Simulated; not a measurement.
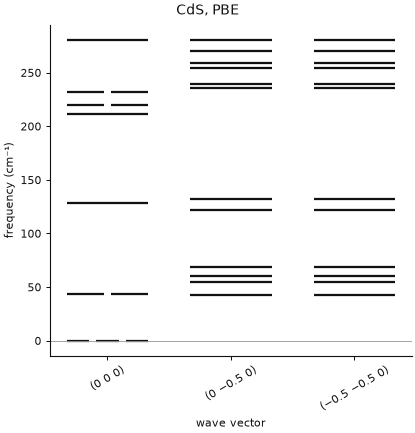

Figure. Phonon frequencies at several wave vectors (in fractions of the reciprocal vectors of the given cell) for CdS, space group P6_3mc (No. 186) (cell built by us, not taken from a database). Imaginary frequencies are drawn as negative.

No frequency is imaginary, so the structure is stable to these displacements at the wave vectors computed. The highest mode among the wave vectors computed lies at 280.2 cm⁻¹, at (0 −0.5 0) (at the zone centre itself the field of polar modes is left out).

How it was computed, with an electronic-structure code: harmonic phonon frequencies at the irreducible points of a q mesh with atoms at rest in the given cell, q in fractions of the reciprocal cell vectors, no long-range term at q = 0, imaginary frequencies are negative, the first points where there are many; plane waves with PAW datasets. Level: PBE, no spin polarisation.

```json
{"setting": "wave cutoff", "value": "420 eV"}
{"setting": "k mesh", "value": "8×8×4"}
{"setting": "occupations", "value": "fixed"}
{"setting": "pressure", "value": "0 GPa"}
{"setting": "phonon method", "value": "linear response"}
{"setting": "q mesh", "value": "2×2×1"}
```

Structure:
```
CELL_PARAMETERS angstrom
3.63406 -2.09851 0.01472
3.63406 2.09851 0.01472
-0.03038 0.00000 6.82793
ATOMIC_POSITIONS crystal
Cd 0.21947 0.21947 0.67433
Cd 0.88626 0.88626 0.17433
S 0.88617 0.88617 0.79770
S 0.21966 0.21966 0.29770
```

Keep in mind: response not fully shown to be converged on the k mesh.

Cost: the PBE phonon run behind this took 26 min (wall time) on one thread of Arm Neoverse V1, with a peak memory of 1.8 GiB. Launch command: `dft run input.yaml --threads 1 --pin off --max-ram 2560MiB --backend cpu --events-out ev --progress --plain --runs-dir out`. The host was shared, and the program was a development build.
